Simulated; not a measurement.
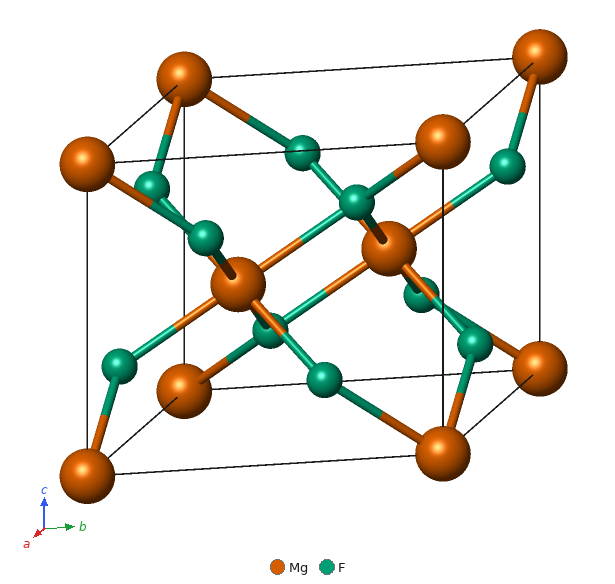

We look at a ball-and-stick model of the crystal slightly off an axis. One conventional unit cell is outlined, and atoms on its boundary appear in each equivalent place. Cell: a = 5.11 Å, b = 5.11 Å, c = 4.46 Å, α = 90.00°, β = 90.00°, γ = 120.00°.

Origin of the cell: a structure type filled with these elements by a generator (whether the compound takes this form wasn't checked). Earlier steps of the study may have refined or changed the cell and positions. An electronic-structure calculation with the program was run on it.

Characterise what is shown.

Answer. The material is MgF2. It takes space group P-31m (No. 162) on a primitive hexagonal lattice. It has 9 atoms to the cell (3 Mg, 6 F). The Mg atoms are each bonded to six F in an octahedral arrangement at about 2.0 Å. F is linked to three Mg at about 2.0 Å. The bonds build a three-dimensional framework.

Computational set-up: DFT PBE, scalar-relativistic, plane waves, PAW, plane-wave cutoff 420 eV, a 6×6×6 sampling of the Brillouin zone, Gaussian smearing of 0.02 eV, no spin polarisation.

Is the electronic structure metallic or gapped?

Answer. An insulator at this level, with a gap of 6.83 eV, direct.

State the Bader charges by element.

Answer. Mg +1.78 e; F -0.89 e.

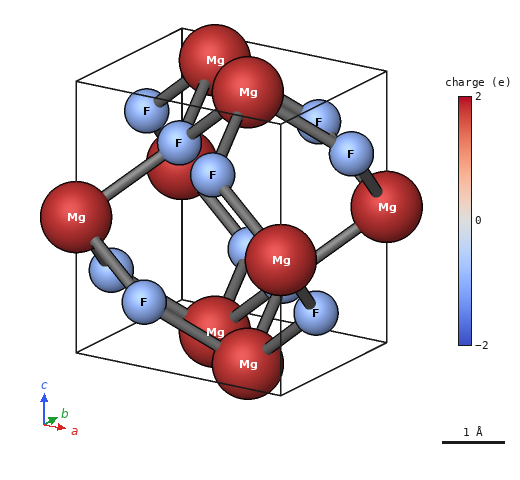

The atoms coloured by those charges. The run's cell of 9 atoms is drawn, so axes and origin can differ from the first picture.

Is this the optimised geometry for these settings?

Answer. Yes. All forces vanish to within 0.01 eV/Å. The pressure is 0.0 GPa, close to zero.

Cost: the PBE single point behind this (9 atoms in its input) took 87 s (wall time) on one thread of Arm Neoverse V2, with a peak memory of 0.62 GiB. Command: `dft run input.yaml --threads 1 --pin off --max-ram 2560MiB --backend cpu --events-out ev --progress --plain --runs-dir out`. The host was shared, so the time is rough. The program was a development build.
